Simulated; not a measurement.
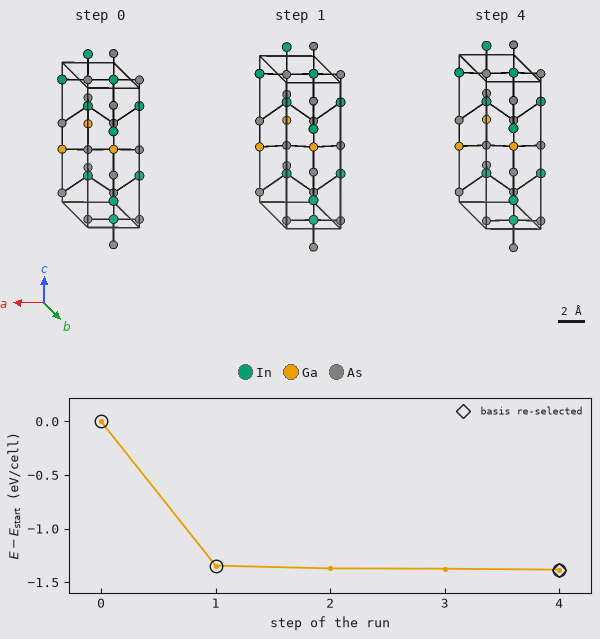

Frames of a relaxation of crystalline In₃GaAs₄ (a generated structure, set up in P3m1) (coarse preliminary run), marked on the history of the run. The picture is a ball-and-stick view of the cell of the calculation, seen from a free direction.

Theory: DFT PBE, scalar-relativistic, plane waves, PAW. (plane-wave cutoff 420 eV; k-point mesh 6 × 6 × 2; occupations gaussian; smearing width 0.1 eV; no spin polarisation; cell and atoms relaxed; force threshold 0.04 eV/Å; at most 70 steps)

Describe the path.

Answer. Over 3 accepted moves (4 points after the start) the energy falls by 1.382 eV per cell of the calculation. Largest force component: 1.5 eV/Å at the start, 0.016 eV/Å at the end. Pressure: 13.03 GPa at the start and 0.06 GPa at the end. The SCF was repeated once at an unchanged geometry on a basis and grid sized afresh for the cell, which shifted the energy by 8.6 meV per cell of the calculation at most. The largest moves relative to the cell, 0.14 Å, are those of As atoms. By element the largest moves are As 0.14 Å, In 0.09 Å. Ga stays in place. The volume changes by +18.1 %, with a = b 4.056 → 4.289 Å (+5.7 %), c 13.377 → 14.128 Å (+5.6 %). Near-neighbour distances that change, for instance: As–In 2.502 → 2.686 Å, As–In 2.489 → 2.649 Å, As–Ga 2.489 → 2.589 Å. Bond angles that change, for instance: As–Ga–As 109.8° → 107.0°, In–As–Ga 109.8° → 107.0°, As–Ga–As 109.2° → 111.9°. The space group stays P3m1 (No. 156). Energy changes below include the shifts from bases selected anew. From step 0 to 1: an As atom moves most (0.16 Å), volume +15.2 %, energy −1.344 eV per cell of the calculation. From step 1 to 4: an As atom moves most (0.03 Å), volume +2.5 %, energy −37.5 meV per cell of the calculation.

```
step  E − E(0), meV/atom  largest force component, eV/Å  pressure, GPa  volume, Å³/atom                      note
   0                0.00                         1.4926          13.03           23.819                          
   1             -168.01                         0.2837           1.34           27.445                          
   2             -171.27                         0.1081           0.16           28.080                          
   3             -171.62                         0.0150           0.04           28.128                          
   4             -172.69                         0.0155           0.06           28.128  same geometry, new basis
```

Cost: the PBE cell relaxation behind this (8 atoms in its input) took 83 s of wall time on one thread of Intel Xeon Platinum 8375C (Ice Lake), with a peak memory of 0.6 GiB. The command was `dft run input.yaml --threads 1 --pin off --max-ram 2560MiB --backend cpu --events-out ev --progress --plain --runs-dir out`. The host was shared, and the program was a development build.
